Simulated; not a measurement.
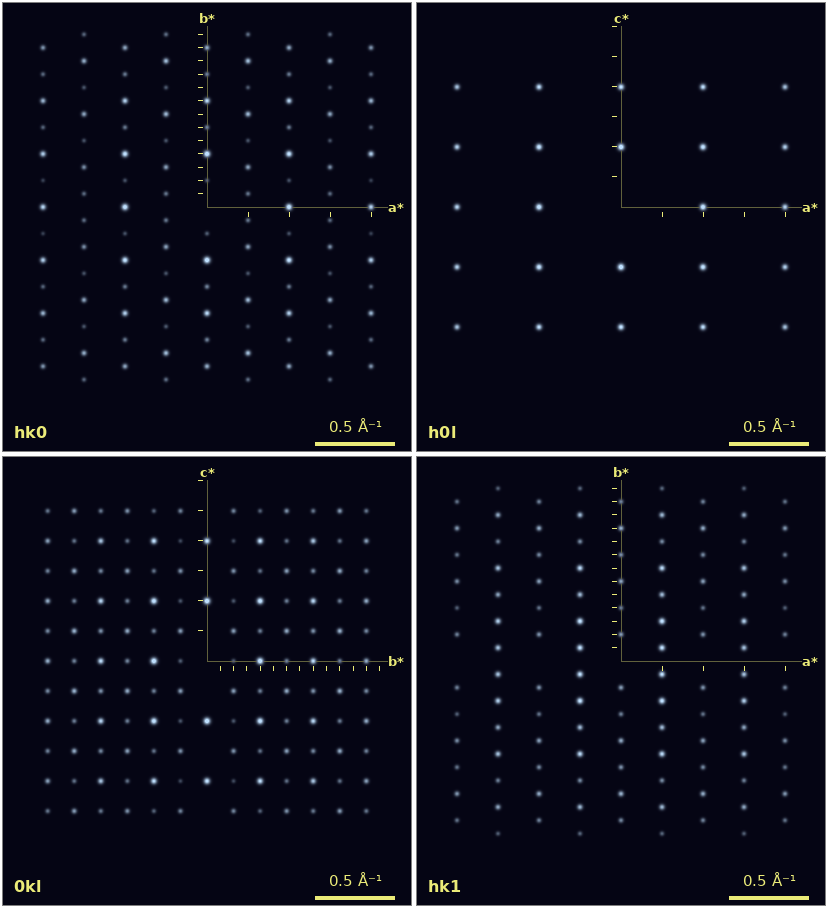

Simulated precession-type sections (X-rays; kinematic intensities, B = 0.5 Å²). The ticks mark integer indices of the conventional cell.

What cell do the layers give?

a* = 0.262, b* = 0.085, c* = 0.192 Å⁻¹; the cell is orthorhombic with a = 3.81 Å, b = 11.78 Å, c = 5.21 Å.

Which reflection conditions do the layers show?

Reflections are present only under these conditions. hkl: h + k = 2n; hk0: h + k = 2n; h0l: h = 2n, l = 2n; 0kl: k = 2n; h00: h = 2n; 0k0: k = 2n; 00l: l = 2n. The lattice is C-centred (C).

Which space groups fit?

The intensities have Laue symmetry mmm (the hk0 layer shows 2mm, hk1 shows 2mm). With these conditions the candidates are Cmc2_1 (No. 36), C2cm (No. 40), Cmcm (No. 63) (symbols for these axes; some are non-standard settings). Diffraction geometry alone does not choose among them; the structure has Cmcm. The compound is ThTe. Structure: the geometry relaxed at fixed volume with DFT PBEsol, scalar-relativistic, plane waves, PAW; the starting structure was generated, so it need not be a known form of this composition.

A run of the PBEsol fixed-volume relaxation behind this (4 atoms in its input) took 20 s on 4 threads of Arm Neoverse V2. Launch command: `dft run input.yaml --threads 4 --pin off --max-ram 4096MiB --backend cpu --events-out ev --progress --plain --runs-dir out`. The host was shared, and the program was a development build.
